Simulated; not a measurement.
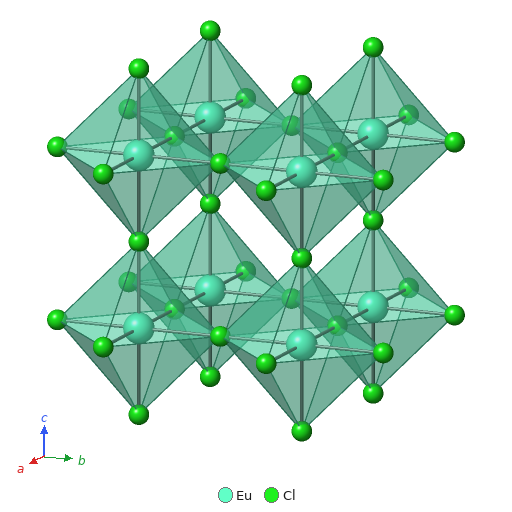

System: EuCl₃, space group Pm-3m (No. 221) (cell built by us, not taken from a database). The picture shows the cell.

Starting cell:
```
CELL_PARAMETERS angstrom
5.39438 0.00000 0.00000
0.00000 5.39438 0.00000
0.00000 0.00000 5.39438
ATOMIC_POSITIONS crystal
Eu 0.00000 0.00000 0.00000
Cl 0.50000 0.00000 0.00000
Cl 0.00000 0.00000 0.50000
Cl 0.00000 0.50000 0.00000
```

Computed with an electronic-structure code: plane-wave density functional theory, PAW datasets, Gaussian smearing 0.05 eV: magnetic starts at the geometry given; energies counted from the first row's state on a like mesh; signs (u up, d down) over the magnetic atoms in order; propagation vectors in reciprocal vectors of the given cell. Level: PBE+U, collinear spin. Hubbard U_eff: Eu 6 eV.

- PAW set: soft_2
- wave cutoff: 420 eV
- k mesh of first row: 6×6×6

Key: 1 = ferromagnetic (signs u); 2 = no spin polarisation; 3 = antiferromagnetic, doubled cell, propagation vector 0, 0, 1/2 (signs ud).

Describe the result: the energy relative to the first start of each magnetic start.

Among these starts the lowest are no. 3 and no. 1, which are equal within what the calculation resolves; no. 2 is 2737 meV/atom higher. In rising order: no. 3 (0), no. 1 (0), no. 2 (2737), in meV/atom. The largest moment, in μB, is 6.012 for no. 1, 0.000 for no. 2 and 6.016 for no. 3. The pressure, in GPa, is 0.00 for no. 1, 0.49 for no. 2 and 0.00 for no. 3. The gap on the k mesh, in eV, is 0.363 for no. 1, 0.000 for no. 2 and 0.402 for no. 3.

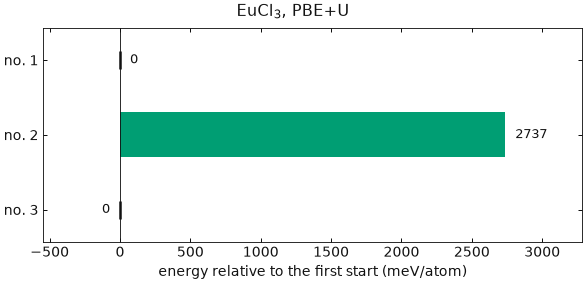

Time and hardware: 3 of the runs behind this (PBE+U single point; inputs of 4 to 8 atoms) took 9.4 s to 3.3 min of wall time each, on 2 threads of Arm Neoverse V2. Launch command: `dft run input.yaml --threads 2 --pin off --max-ram 2662MiB --backend cpu --events-out ev --progress --plain --runs-dir out`. The hosts were shared with other jobs. The program was a development build.
